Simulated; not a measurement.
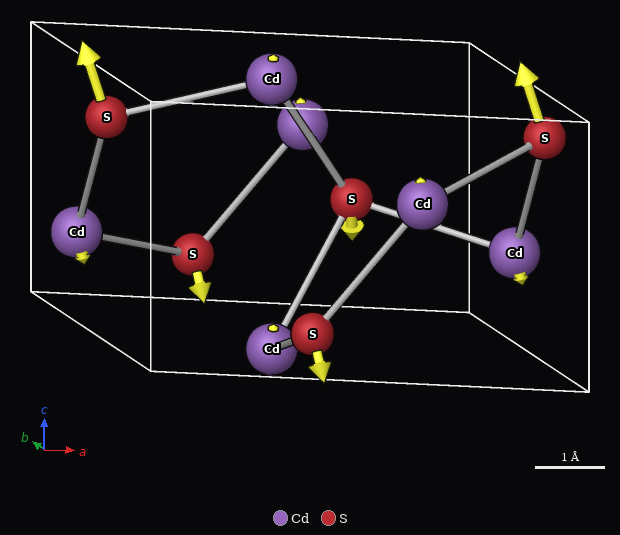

One vibrational mode of solid CdS (a generated structure) at the zone centre. The yellow arrows are the displacements of the atoms (eigenvector over the root of the mass), of arbitrary overall length and sign. The picture is a ball-and-stick view of the cell of the calculation, seen slightly off an axis.

All numbers below come from DFT PBE, scalar-relativistic, plane waves, PAW.

Input file:
```yaml
crystal:
  lattice:
    - [6.6040175375, 2.89e-08, 0.0]
    - [-3.3020087938, 5.7192469401, 0.0]
    - [0.0, 0.0, 4.0018653515]
  atoms:
    - { symbol: Cd, position: [0.6201488294, 0.0, 0.6666666667] }
    - { symbol: Cd, position: [0.0, 0.6201488294, 0.3333333333] }
    - { symbol: Cd, position: [0.3798511706, 0.3798511706, 0.0] }
    - { symbol: S, position: [0.3693242637, 0.0, 0.1666666667] }
    - { symbol: S, position: [0.0, 0.3693242637, 0.8333333333] }
    - { symbol: S, position: [0.6306757363, 0.6306757363, 0.5] }
basis:
  ecutwfc: 420
kpoints:
  mp_grid: { grid: [6, 6, 8] }
hamiltonian:
  xc: pbe
scf:
  occupations: { method: fixed }
output:
  eigenvalues: true
phonons:
  method: dfpt
  dielectric: true
  rigid_motions: translations
  eigenvectors: true
  qmesh: [1, 1, 2]
  temperatures: { t_max: 1000, t_step: 100 }
  qpath:
    path:
      - [[0.0, 0.0, 0.0], [0.5, 0.0, 0.0], [0.33333333, 0.33333333, 0.0], [0.0, 0.0, 0.0], [0.0, 0.0, 0.5], [0.5, 0.0, 0.5], [0.33333333, 0.33333333, 0.5], [0.0, 0.0, 0.5]]
      - [[0.5, 0.0, 0.5], [0.5, 0.0, 0.0]]
      - [[0.33333333, 0.33333333, 0.5], [0.33333333, 0.33333333, 0.0]]
    npoints: 8
```

Launched with:
```bash
dft run input.yaml --threads 4 --pin off --max-ram 8192MiB --backend cpu --events-out ev --progress --plain --runs-dir out
```

Frequencies are those without the non-analytic (LO–TO) term.

**Describe the mode and give its frequency.**

This is the E mode (doubly degenerate; one member of the set is drawn) at 208 cm⁻¹, optical level 6 of 10, counted from below, infrared- and Raman-active by symmetry. The kinetic energy is shared as S 86 %, Cd 14 %. Its infrared intensity is 0.0038 (D/Å)²/amu for the set.

Cost: the PBE phonon run behind this took 15 min (wall time) on 4 threads of Arm Neoverse N1, with a peak memory of 3.8 GiB. The host was shared, and the program was a development build.
